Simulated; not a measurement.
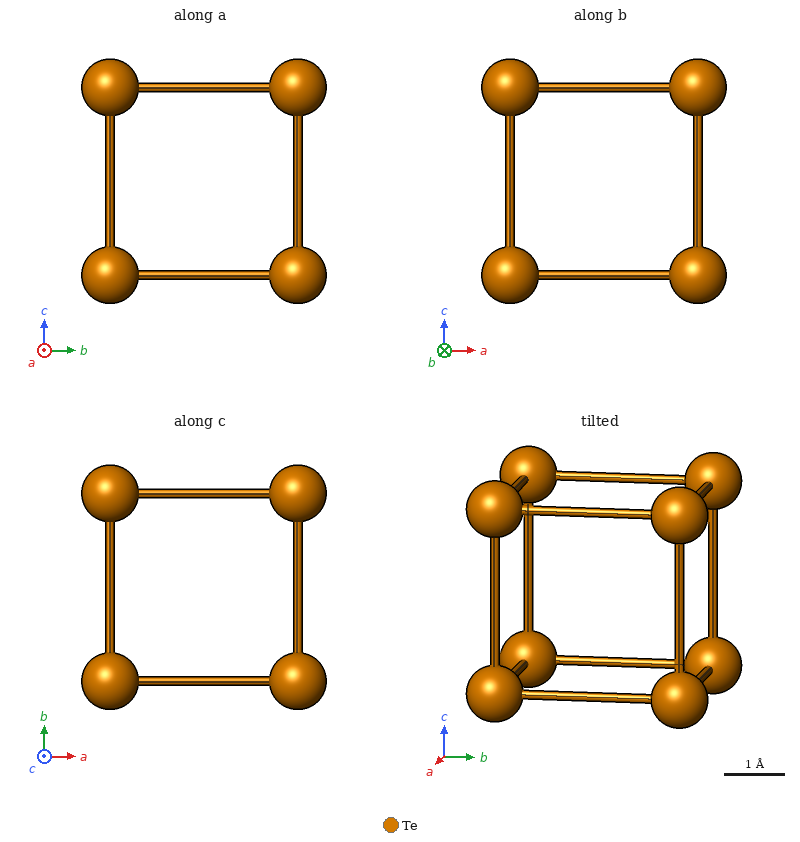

Figure: ball-and-stick view along the a axis, along the b axis, along the c axis and slightly off an axis. The box is the conventional unit cell; atoms on or close to its faces, edges and corners are drawn wherever they repeat.

Lattice parameters: a = 3.1786 Å, b = 3.1786 Å, c = 3.1786 Å, α = 90.000°, β = 90.000°, γ = 90.000°.

Q: Express the structure as a CIF in P1 with every atom of the cell.

A:
```cif
data_structure
_symmetry_space_group_name_H-M 'P 1'
_symmetry_Int_Tables_number 1
_cell_length_a 3.1786
_cell_length_b 3.1786
_cell_length_c 3.1786
_cell_angle_alpha 90.000
_cell_angle_beta 90.000
_cell_angle_gamma 90.000
_cell_volume 32.11
loop_
_atom_site_label
_atom_site_type_symbol
_atom_site_fract_x
_atom_site_fract_y
_atom_site_fract_z
_atom_site_occupancy
Te1 Te 0.0000 0.0000 0.0000 1
```

The cell started as a structure type filled with this element by a generator (whether the element takes this form wasn't checked). The cell was then strained or its atoms displaced on purpose. It went into a calculation with the program.

The run behind this took 4.2 s on one thread of Arm Neoverse V2, with a peak memory of 0.25 GiB. The command was `dft run input.yaml --threads 1 --pin off --max-ram 2048MiB --backend cpu --events-out ev --progress --plain --runs-dir out`. The host was shared, and the program was a development build.
